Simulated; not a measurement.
FeP

```xyz
4
Lattice="4.9934 2.4967 2.4967 2.4967 4.9934 2.4967 2.4967 2.4967 4.9934" Properties=species:S:1:pos:R:3 pbc="T T T"
Fe    0.0000    0.0000    0.0000
Fe    4.9934    4.9934    4.9934
P     2.4967    2.4967    2.4967
P     7.4901    7.4901    7.4901
```

Space group Fm-3m; built by placing these elements on a known structure type; computed pressure about −12 GPa in this cell; not the lowest SCF solution found, which lies 24 meV/atom lower; Hubbard U of 2 eV on Fe d only; site moments Fe: +3.1 μB and −3.1 μB in one cell of 4 atoms (antiferromagnetic in this solution, which needn't be the ground state, with some nearest magnetic neighbours parallel and some opposed); spin-polarised.

Theory: DFT, PAW plane waves, LDA+U.

Question: What will maps of the electron localisation function show?

Answer: Fe–P (2.50 Å): the ELF peaks at about 0.85 in the valence shell of P, 0.8 Å from its nucleus, and is about 0.50 at the midpoint.

Question: Does the calculation give a band gap?

Answer: It has no gap at the Fermi level in this calculation.

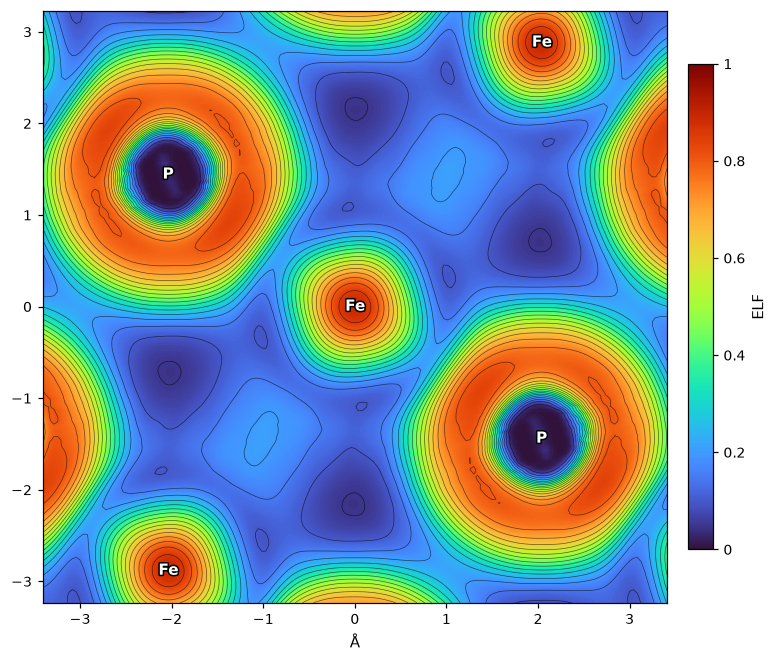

Computed electron localisation function on the (011̄) plane of the calculation cell. 

Timing: the run behind this (4 atoms in its input) took 53 s on one thread (processor not recorded). The program was a development build.
